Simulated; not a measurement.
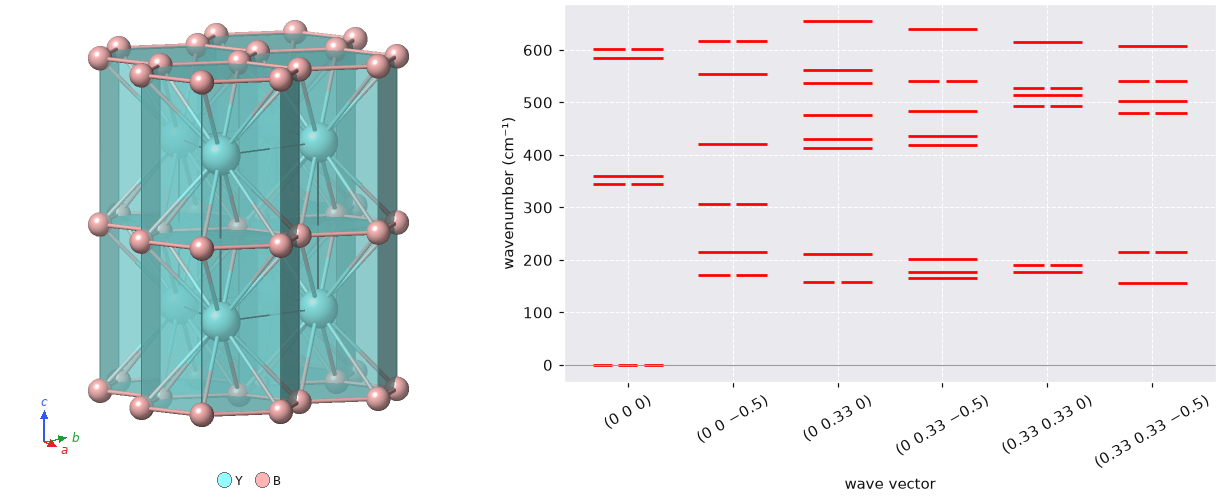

Figure. Phonon frequencies at several wave vectors (in fractions of the reciprocal vectors of the given cell) for YB₂, space group P6/mmm (No. 191) (cell built by us, not taken from a database). Imaginary frequencies are drawn as negative. The cell is drawn beside the plot.

No frequency is imaginary, so the structure is stable to these displacements at the wave vectors computed. The highest mode among the wave vectors computed lies at 654.4 cm⁻¹, at (0 0.33 0).

Method: harmonic phonon frequencies at the irreducible points of a q mesh with atoms at rest in the given cell, q in fractions of the reciprocal cell vectors, no long-range term at q = 0, imaginary frequencies are negative, the first points where there are many; plane waves with PAW datasets. Level: PBE, no spin polarisation.

wave cutoff 420 eV; k mesh 18×18×12; occupations Fermi–Dirac; smearing width 0.15 eV; pressure 0 GPa; phonon method linear response; q mesh 3×3×2.

Structure:
```yaml
crystal:
  lattice:
    - [3.29255, 0.00000, 0.00000]
    - [-1.64628, 2.85143, 0.00000]
    - [0.00000, 0.00000, 3.86532]
  atoms:
    - { symbol: Y, position: [0.00000, 0.00000, 0.00000] }
    - { symbol: B, position: [0.66667, 0.33333, 0.50000] }
    - { symbol: B, position: [0.33333, 0.66667, 0.50000] }
```

Limits of the calculation: metal sensitive to the k mesh.

Cost: the PBE phonon run behind this took 29 min of wall time on one thread of Intel Xeon at 2.5 GHz (Skylake/Cascade Lake), with a peak memory of 1.6 GiB. The command was `dft run input.yaml --threads 1 --pin off --max-ram 2560MiB --backend cpu --events-out ev --progress --plain --runs-dir out`. The host was shared, so the time is rough. The program was a development build.
